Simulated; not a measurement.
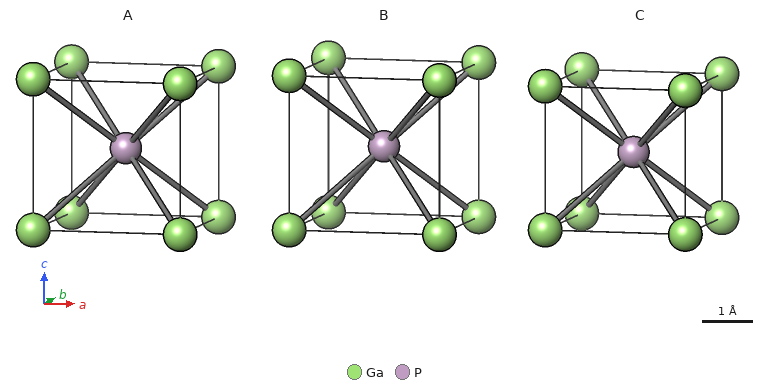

3 geometries from one relaxation of a crystal of GaP (built on the CsCl type), in shuffled order. Style: ball-and-stick. Shown: the cell of the calculation, slightly off an axis.

The calculation used an electronic-structure code, DFT, PBEsol, plane waves, PAW. Set-up: plane-wave cutoff 420 eV; k-point mesh 8 × 8 × 8; occupations fermi dirac; smearing width 0.03 eV; no spin polarisation; cell and atoms relaxed; force threshold 0.01 eV/Å; at most 120 steps.

### Order the frames from highest to lowest energy.

C, A, B. They are steps 0, 1, 6, at +0.465 eV per cell of the calculation, +46.9 meV per cell of the calculation relative to the last. After 4 accepted moves (6 points after the start) the energy has fallen by 0.465 eV per cell of the calculation. All forces vanish by symmetry, so only the cell relaxes. The pressure goes from 30.37 to 0.02 GPa. The SCF was repeated twice at an unchanged geometry on a basis and grid sized afresh for the cell, which shifted the energy by 5.6 meV per cell of the calculation at most. No atom moves by more than 0.005 Å relative to the cell. The volume changes by +23.4 %, with a = b = c 2.943 → 3.157 Å (+7.3 %). Near-neighbour distances that change, for instance: Ga–P 2.549 → 2.734 Å. The space group stays Pm-3m (No. 221).

The PBEsol relaxation behind this (2 atoms in its input) took 2.5 s on 2 threads of AMD EPYC 7R13 (Zen 3), with a peak memory of 0.51 GiB. Command: `dft run input.yaml --threads 2 --pin off --max-ram 20275MiB --backend cpu --events-out ev --progress --plain --runs-dir out`. The host was shared with other jobs. The program was a development build.
